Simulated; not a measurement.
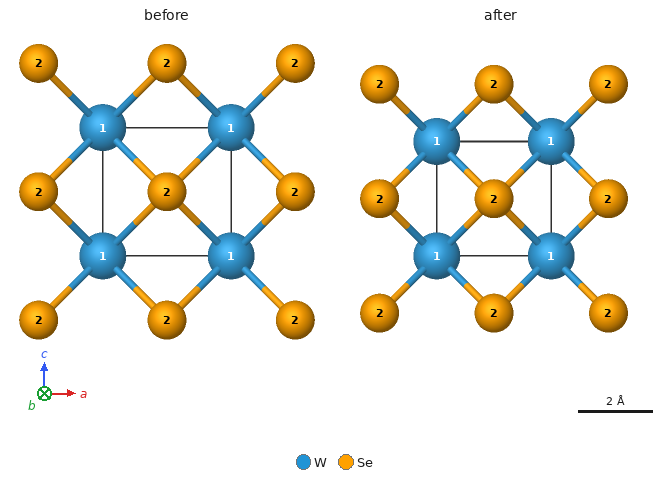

The structure of solid WSe (built on the caesium chloride_221 type) (coarse preliminary run) before (left) and after (right) a relaxation, at one scale.

The picture is a ball-and-stick view of the cell of the calculation, seen along the b axis.

Case: caesium chloride type (Pm-3m, No. 221).

Method: DFT r2SCAN, scalar-relativistic, plane waves, PAW.

The input:
```yaml
crystal:
  lattice:
    - [3.5107168453, 0.0, 0.0]
    - [0.0, 3.5107168453, 0.0]
    - [0.0, 0.0, 3.5107168453]
  atoms:
    - { symbol: W, position: [0.0, 0.0, 0.0], spin: 1.84 }
    - { symbol: Se, position: [0.5, 0.5, 0.5], spin: -0.19 }
basis:
  ecutwfc: 500
kpoints:
  mp_grid: { grid: [6, 6, 6] }
hamiltonian:
  xc: r2scan
scf:
  occupations: { method: gaussian, width: 0.1 }
  lower_state_search: "off"
output:
  forces: true
  stress: true
  eigenvalues: true
  populations: true
magnetization:
  spin_polarized: true
relax:
  adjacent_minimum: "off"
  f_tol: 0.04
  max_steps: 70
  cell: { stress_tol: 0.4 }
```

Command:
```bash
dft run input.yaml --threads 1 --pin off --max-ram 2560MiB --backend cpu --events-out ev --progress --plain --runs-dir out
```

### Summarise the run.

Over 4 accepted moves (6 points after the start) the energy falls by 775 meV per atom. All forces vanish by symmetry, so only the cell relaxes. The pressure goes from −25.57 to 0.02 GPa. The line search rejected the trial step at point 3 of the run, counted from 0. At 1 point the geometry stayed and the basis and grid were re-selected for the new cell (energy shift of 1.5 meV per atom at most each time). The atoms keep their places relative to the cell (all moves are under 0.005 Å). The volume changes by −29.1 %, with a = b = c 3.511 → 3.131 Å (−10.8 %). Among the contacts that change: W1–W1 3.511 → 3.131 Å, Se2–Se2 3.511 → 3.131 Å, W1–Se2 3.040 → 2.711 Å. The space group stays Pm-3m (No. 221). The program noted that the starting moments weren't kept. The run took 29 s on 1 thread of Intel(R) Xeon(R) 6975P-C (Granite Rapids) (shared host), peak memory 0.46 GiB.
